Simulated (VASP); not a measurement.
Band-structure calculation of CdSe

The run: band-structure calculation of CdSe (2 atoms in the cell). Method and program: DFT, r2SCAN, plane waves, PAW (VASP 6.6.1).

The structure was built on a prototype by a generator. The geometry comes from this level: r2SCAN (a point of a series of strains). It belongs to a series of runs on one base structure; here: hydrostatic strain -3.0%.

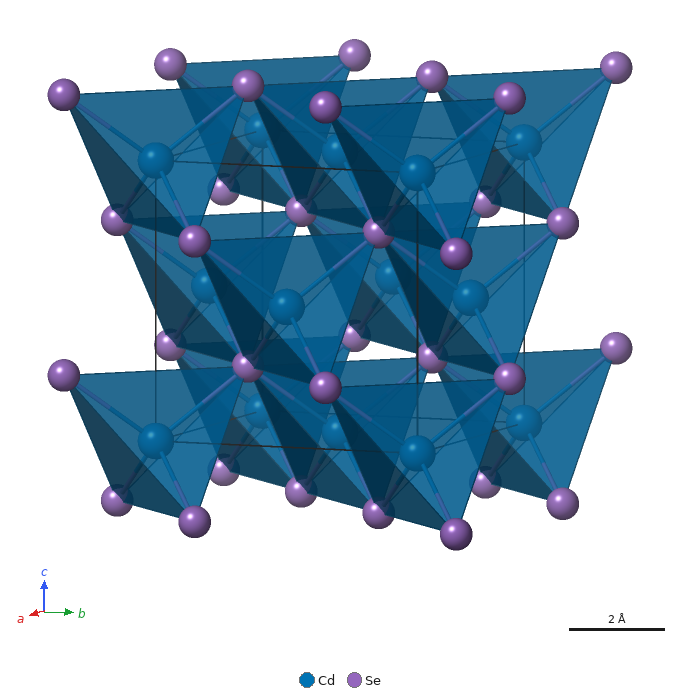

*The input geometry (polyhedral view of the cell 4 times as large as that of the calculation, set on its symmetry axes, seen slightly off an axis; polyhedra are completed across the faces of the cell). An atom can appear more than once, as a periodic image.*

INCAR:
```
ENCUT = 520.000000
SIGMA = 0.010000
EDIFF = 1.00e-07
ALGO = Normal
METAGGA = R2SCAN
PREC = Accurate
IBRION = -1
ISIF = 2
ISMEAR = 0
NBANDS = 16
NELM = 120
NSW = 0
LASPH = .TRUE.
LCHARG = .TRUE.
LELF = .TRUE.
LWAVE = .FALSE.
LREAL = .FALSE.
```

KPOINTS:
```
KPOINTS created by Atomic Simulation Environment
0
Gamma
8 8 8
0 0 0
```

KPOINTS_OPT:
```
special points
6
Reciprocal
0.0000000000 0.0000000000 0.0000000000 1
-0.5000000000 -0.5000000000 0.0000000000 1
-0.3750000000 -0.3750000000 0.2500000000 1
-0.3750000000 0.0000000000 0.3750000000 1
0.0000000000 0.0000000000 0.5000000000 1
-0.5000000000 -0.2500000000 0.2500000000 1
```

POSCAR:
```
Cd Se
 1.0000000000000000
     0.0000000000000000    2.9757475364000001    2.9757475364000001
     2.9757475364000001    0.0000000000000000    2.9757475364000001
     2.9757475364000001    2.9757475364000001    0.0000000000000000
 Cd  Se
   1   1
Cartesian
  0.0000000000000000  0.0000000000000000  0.0000000000000000
  1.4878737682000001  1.4878737682000001  1.4878737682000001
```

Hardware: 1 CPU thread, shared host.

Launch command:
```bash
mpirun -np 1 vasp_std
```

OSZICAR:
```
N       E                     dE             d eps       ncg     rms          rms(c)
DAV:   1     0.807177705131E+02    0.80718E+02   -0.89844E+03   928   0.104E+03
DAV:   2    -0.364119972901E+02   -0.11713E+03   -0.11072E+03  1104   0.260E+02
DAV:   3    -0.406522286054E+02   -0.42402E+01   -0.42341E+01  1176   0.522E+01
DAV:   4    -0.406678821766E+02   -0.15654E-01   -0.15653E-01  1136   0.320E+00
DAV:   5    -0.406679819975E+02   -0.99821E-04   -0.99821E-04  1160   0.223E-01    0.699E+00
DAV:   6    -0.358478453136E+02    0.48201E+01   -0.29488E+00   960   0.245E+01    0.819E+00
DAV:   7    -0.358140830113E+02    0.33762E-01   -0.23088E-01  1104   0.490E+00    0.477E+00
DAV:   8    -0.358210902573E+02   -0.70072E-02   -0.70468E-02  1128   0.274E+00    0.844E-01
DAV:   9    -0.358242373437E+02   -0.31471E-02   -0.52708E-03  1208   0.602E-01    0.192E-01
DAV:  10    -0.358242027434E+02    0.34600E-04   -0.18046E-03  1168   0.410E-01    0.988E-02
DAV:  11    -0.358241615978E+02    0.41146E-04   -0.10518E-04  1064   0.147E-01    0.472E-02
DAV:  12    -0.358241605726E+02    0.10253E-05   -0.10847E-04  1136   0.129E-01    0.198E-02
DAV:  13    -0.358241580859E+02    0.24867E-05   -0.62771E-06  1056   0.388E-02    0.364E-03
DAV:  14    -0.358241576565E+02    0.42938E-06   -0.83654E-07  1112   0.111E-02    0.192E-03
DAV:  15    -0.358241577292E+02   -0.72714E-07   -0.10524E-07   632   0.475E-03
   1 F= -.35824158E+02 E0= -.35824158E+02  d E =-.172055E-31
       N       E                     dE             ncg
DAV:   1     0.530870287466E+03   -0.31211E+04      200
DAV:   2    -0.127846480878E+03   -0.65872E+03      224
DAV:   3    -0.151049848974E+03   -0.23203E+02      240
DAV:   4    -0.151135811982E+03   -0.85963E-01      232
DAV:   5    -0.151136362143E+03   -0.55016E-03      256
DAV:   6    -0.151136368937E+03   -0.67936E-05      232
DAV:   7    -0.151136369038E+03   -0.10103E-06      256
DAV:   8    -0.151136369040E+03   -0.24174E-08      176
```

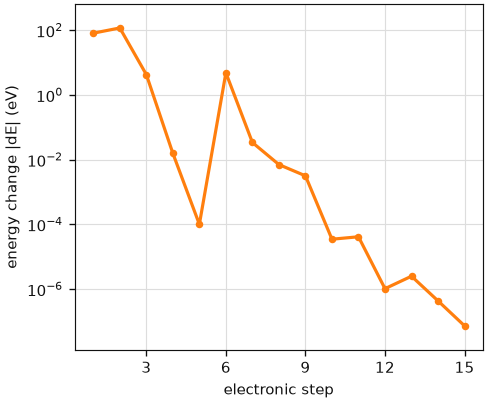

*Convergence of the self-consistent field: energy change |dE| against the electronic step.*

It takes 15 electronic steps. The density is held fixed in the first few steps, and dE rises again when its update begins.

Parts of OUTCAR:
```
k-points           NKPTS =     29   k-points in BZ     NKDIM =     29   number of bands    NBANDS=     16

   NELECT =      18.0000    total number of electrons

   dimension x,y,z NGX =    32 NGY =   32 NGZ =   32
   dimension x,y,z NGXF=    64 NGYF=   64 NGZF=   64

  energy-cutoff  :      520.00
  volume of cell :       52.70
      direct lattice vectors                 reciprocal lattice vectors
     0.000000000  2.975747536  2.975747536    -0.168025007  0.168025007  0.168025007
     2.975747536  0.000000000  2.975747536     0.168025007 -0.168025007  0.168025007
     2.975747536  2.975747536  0.000000000     0.168025007  0.168025007 -0.168025007

 k-points in reciprocal lattice and weights: KPOINTS created by Atomic Simulation Env
   0.00000000  0.00000000  0.00000000       0.002
   0.12500000  0.00000000  0.00000000       0.016
   0.25000000  0.00000000  0.00000000       0.016
   0.37500000  0.00000000  0.00000000       0.016
   0.50000000  0.00000000  0.00000000       0.008
   0.12500000  0.12500000  0.00000000       0.012
   0.25000000  0.12500000  0.00000000       0.047
   0.37500000  0.12500000  0.00000000       0.047
   0.50000000  0.12500000  0.00000000       0.047
  -0.37500000  0.12500000  0.00000000       0.047
  -0.25000000  0.12500000  0.00000000       0.047
  -0.12500000  0.12500000  0.00000000       0.023
   0.25000000  0.25000000  0.00000000       0.012
   0.37500000  0.25000000  0.00000000       0.047
   0.50000000  0.25000000  0.00000000       0.047
  -0.37500000  0.25000000  0.00000000       0.047
  -0.25000000  0.25000000  0.00000000       0.023
   0.37500000  0.37500000  0.00000000       0.012
   0.50000000  0.37500000  0.00000000       0.047
  -0.37500000  0.37500000  0.00000000       0.023
   0.50000000  0.50000000  0.00000000       0.006
   0.37500000  0.25000000  0.12500000       0.047
   0.50000000  0.25000000  0.12500000       0.094
  -0.37500000  0.25000000  0.12500000       0.047
   0.50000000  0.37500000  0.12500000       0.047
  -0.37500000  0.37500000  0.12500000       0.094
  -0.25000000  0.37500000  0.12500000       0.047
  -0.37500000  0.50000000  0.12500000       0.023
  -0.25000000  0.50000000  0.25000000       0.012

 E-fermi :   1.2710

 k-point     1 :       0.0000    0.0000    0.0000
  band No.  band energies     occupation
      1     -12.2368      2.00000
      2      -7.2219      2.00000
      3      -7.2218      2.00000
      4      -7.2218      2.00000
      5      -6.7372      2.00000
      6      -6.7372      2.00000
      7       1.1917      2.00000
      8       1.1917      2.00000
      9       1.1917      2.00000
     10       2.4238      0.00000
     11       7.6558      0.00000
     12       7.6558      0.00000
     13       7.6558      0.00000
     14      11.8241      0.00000
     15      12.9925      0.00000
     16      12.9925      0.00000

 k-point     2 :       0.1250    0.0000    0.0000
  band No.  band energies     occupation
      1     -12.1732      2.00000
      2      -7.2002      2.00000
      3      -7.2002      2.00000
      4      -7.1665      2.00000
      5      -6.7384      2.00000
      6      -6.7384      2.00000
      7       0.0087      2.00000
      8       1.0479      2.00000
      9       1.0479      2.00000
     10       3.3549      0.00000
     11       7.4386      0.00000
     12       7.8826      0.00000
     13       7.8827      0.00000
     14      12.1304      0.00000
     15      12.1304      0.00000
     16      12.5151      0.00000

 k-point     3 :       0.2500    0.0000    0.0000
  band No.  band energies     occupation
      1     -12.0177      2.00000
      2      -7.1526      2.00000
      3      -7.1526      2.00000
      4      -6.9726      2.00000
      5      -6.7347      2.00000
      6      -6.7347      2.00000
      7      -1.6283      2.00000
      8       0.7305      2.00000
      9       0.7305      2.00000
     10       4.0798      0.00000
     11       7.7247      0.00000
     12       8.2090      0.00000
     13       8.2090      0.00000
     14      11.8877      0.00000
     15      11.8877      0.00000
     16      11.9225      0.00000

 k-point     4 :       0.3750    0.0000    0.0000
  band No.  band energies     occupation
      1     -11.8601      2.00000
      2      -7.1141      2.00000
      3      -7.1141      2.00000
      4      -6.7189      2.00000
      5      -6.7189      2.00000
      6      -6.6246      2.00000
      7      -3.0264      2.00000
      8       0.4438      2.00000
      9       0.4438      2.00000
     10       4.1729      0.00000
     11       8.1944      0.00000
     12       8.1944      0.00000
     13       8.7191      0.00000
     14      11.6765      0.00000
     15      12.9167      0.00000
     16      12.9167      0.00000

 k-point     5 :       0.5000    0.0000    0.0000
  band No.  band energies     occupation
      1     -11.7946      2.00000
      2      -7.1015      2.00000
      3      -7.1015      2.00000
      4      -6.7080      2.00000
      5      -6.7080      2.00000
      6      -6.3788      2.00000
      7      -3.6549      2.00000
      8       0.3318      2.00000
      9       0.3318      2.00000
     10       4.1424      0.00000
     11       8.1212      0.00000
     12       8.1212      0.00000
     13       9.1962      0.00000
     14      12.0342      0.00000
     15      14.2346      0.00000
     16      14.2346      0.00000

 [... the levels of 23 k-points are left out ...]

 k-point    29 :      -0.2500    0.5000    0.2500
  band No.  band energies     occupation
      1     -11.6569      2.00000
      2      -6.9904      2.00000
      3      -6.9702      2.00000
      4      -6.7814      2.00000
      5      -6.7357      2.00000
      6      -6.1388      2.00000
      7      -3.1234      2.00000
      8      -1.3519      2.00000
      9      -1.3476      2.00000
     10       6.7036      0.00000
     11       7.0143      0.00000
     12       8.3855      0.00000
     13       9.2332      0.00000
     14      12.9581      0.00000
     15      14.8213      0.00000
     16      15.3318      0.00000

  Total        2.0056740      2.0056740      2.0056740      0.0000000     -0.0000000      0.0000000
  in kB       60.9751235     60.9751235     60.9751235      0.0000000     -0.0000000      0.0000000
  external PRESSURE =      60.9751235 kB  Pullay stress =       0.0000000 kB

 POSITION                                       TOTAL-FORCE (eV/Angst)
 -----------------------------------------------------------------------------------
      0.00000      0.00000      0.00000        -0.000000     -0.000000     -0.000000
      1.48787      1.48787      1.48787         0.000000      0.000000      0.000000
 -----------------------------------------------------------------------------------
    total drift:                                0.000000      0.000000      0.000000

  FREE ENERGIE OF THE ION-ELECTRON SYSTEM (eV)
  ---------------------------------------------------
  free  energy   TOTEN  =       -35.8241577292 eV

  energy  without entropy=      -35.8241577292  energy(sigma->0) =      -35.82415773
```

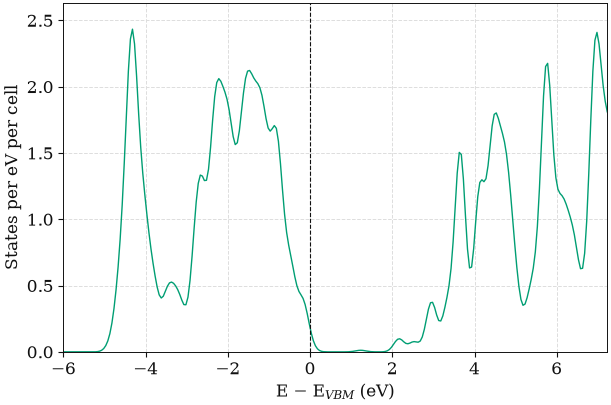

*Density of states (the curve is built from the levels of the k mesh with Gaussians 0.3 eV wide, which also blur the band edges), with energies from the valence-band top.*

There is a gap of 1.23 eV on the k-point mesh. Small ripples come from the finite k-point mesh.

Results in brief:

| quantity | value |
| --- | --- |
| outcome | converged |
| space group (tolerance 0.01 Å) | F-43m (216) |
| electrons treated | 18 |
| free energy | −35.8242 eV |
| Fermi energy | 1.271 eV |
| band gap | 1.23 eV |
| pressure | 6.10 GPa |
| largest force (length of the vector) | under 0.001 eV/Å |
| wall time | 53 s |
| peak memory | 0.19 GiB |

Notes:

The cell is under a pressure of 6.1 GPa at this level, so it is not at its volume of zero pressure.

Hardware used: one MPI rank of Intel Xeon Platinum 8488C. The machine was shared with other jobs.
